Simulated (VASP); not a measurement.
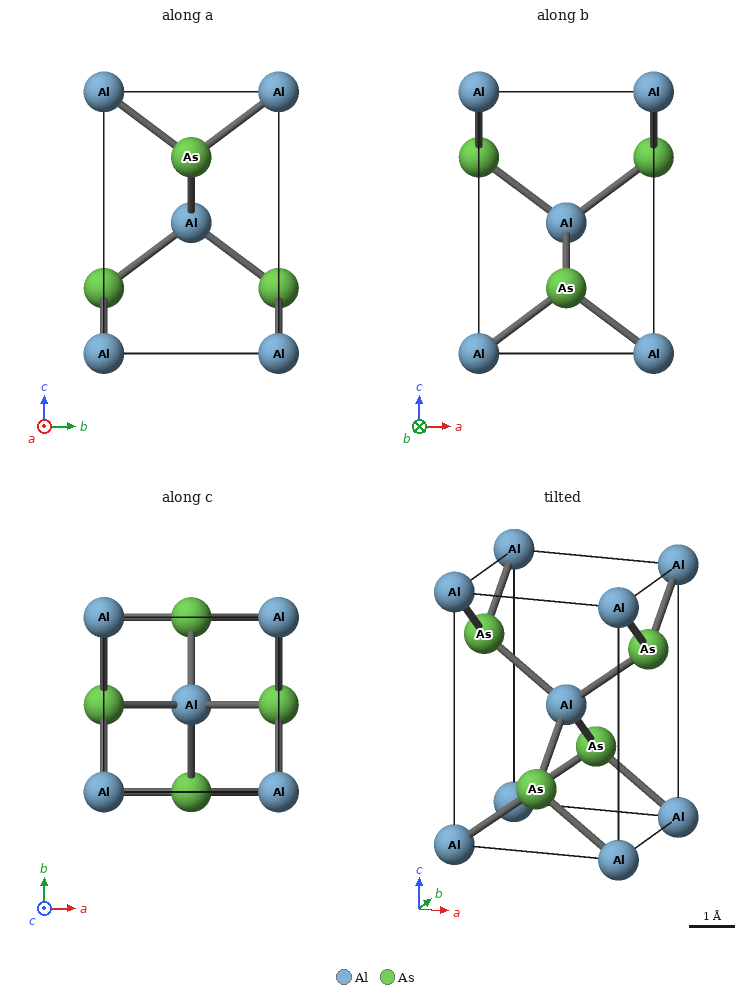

The figure gives a ball-and-stick picture of the atoms, viewed along the a axis, along the b axis, along the c axis and slightly off an axis. The frame is the conventional unit cell; atoms at its boundary are shown with their periodic copies.

Lattice parameters: a = 3.8944 Å, b = 3.8944 Å, c = 5.8347 Å, α = 90.000°, β = 90.000°, γ = 90.000°.

Give the structure in the form of a CIF in P1 with every atom of the cell.

Answer.
```cif
data_structure
_symmetry_space_group_name_H-M 'P 1'
_symmetry_Int_Tables_number 1
_cell_length_a 3.8944
_cell_length_b 3.8944
_cell_length_c 5.8347
_cell_angle_alpha 90.000
_cell_angle_beta 90.000
_cell_angle_gamma 90.000
_cell_volume 88.49
loop_
_atom_site_label
_atom_site_type_symbol
_atom_site_fract_x
_atom_site_fract_y
_atom_site_fract_z
_atom_site_occupancy
Al1 Al 0.0000 0.0000 0.0000 1
As1 As 0.5000 0.0000 0.2500 1
Al2 Al 0.5000 0.5000 0.5000 1
As2 As 0.0000 0.5000 0.7500 1
```

The structure was taken from a structure type filled with these elements by a generator (whether the compound takes this form wasn't checked). The cell was then strained or its atoms displaced on purpose. It went into a calculation with VASP.

At this level of theory the cell isn't at rest (compressed, at 5 GPa), so its distances can differ from those at equilibrium, the more so the softer the solid.

Run time: the PBE single point behind this (2 atoms in its input) took 36 s (wall time) on one MPI rank of Intel Xeon Platinum 8488C. Command: `mpirun -np 1 vasp_std`. The host was shared, so the time is rough.
